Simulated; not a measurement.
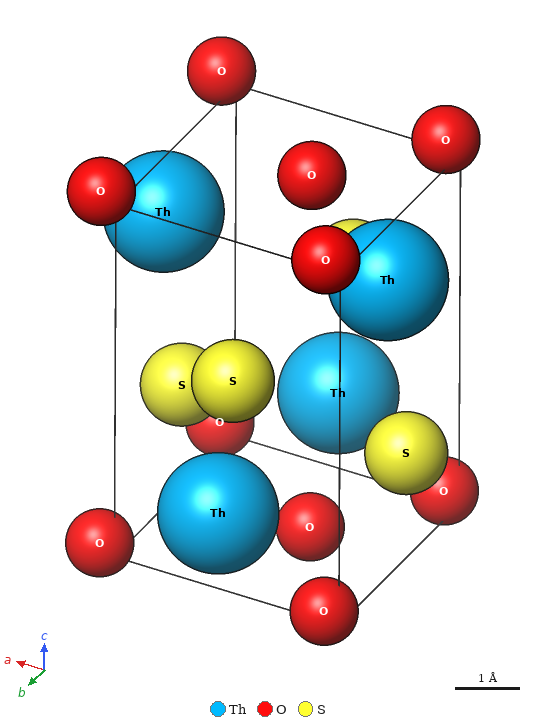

An orthographic spheres-only view of the structure, from a general direction. The outline marks the simulation cell.

Input used:
```yaml
crystal:
  lattice:
    - [4.0272197094, 0.0033929289, -0.008717024]
    - [0.0033929289, 3.9597193259, 0.0334458387]
    - [-0.0148651901, 0.0570353771, 6.7083634409]
  atoms:
    - { symbol: Th, position: [0.5356418206, 0.0061685496, 0.2162938957] }
    - { symbol: Th, position: [0.0437456654, 0.5208027833, 0.8097340136] }
    - { symbol: O, position: [0.0522570854, 0.0248597754, 0.0381591281] }
    - { symbol: O, position: [0.4046842123, 0.4820785697, 0.0237984877] }
    - { symbol: S, position: [0.488063813, -0.0224812577, 0.5925170197] }
    - { symbol: S, position: [-0.0243925966, 0.4885715798, 0.3194974552] }
basis:
  ecutwfc: 420
  ecutrho_ratio: 4
kpoints:
  mp_grid: { grid: [6, 6, 4] }
hamiltonian:
  xc: pbe
scf:
  occupations: { method: gaussian, width: 0.05 }
output:
  forces: true
  stress: true
  eigenvalues: true
```
Run as:
```sh
dft run input.yaml --threads 4 --pin off --max-ram 8192MiB --backend cpu --events-out ev --progress --plain --runs-dir out
```

The calculation used an electronic-structure code, DFT PBE, scalar-relativistic, plane waves, PAW, with a 420 eV plane-wave basis, k-grid 6×6×4, Gaussian smearing of 0.05 eV, no spin polarisation.

### Does it come out as a metal, or with a gap?

A semiconductor at this level, with a gap of 1.20 eV on the k-mesh (the true edges may lie between mesh points, so the gap can be somewhat smaller).

### How far is the cell from zero pressure?

The computed pressure is 11.3 GPa (compressed: it would expand). The stress isn't hydrostatic: its largest component is 13.5 GPa in size.

The model was built from a structure type known for this compound. The cell was then strained or its atoms displaced on purpose. The program was used for an electronic-structure calculation on it.

At this level of theory the cell isn't at rest (compressed, at 11 GPa and forces up to 4.6 eV/Å), so its distances can differ from those at equilibrium, the more so the softer the solid.

Time and hardware: the PBE single point behind this (6 atoms in its input) took 7.4 s on 4 threads of Arm Neoverse V2, with a peak memory of 0.48 GiB. The host was shared, so the time is rough. The program was a development build.
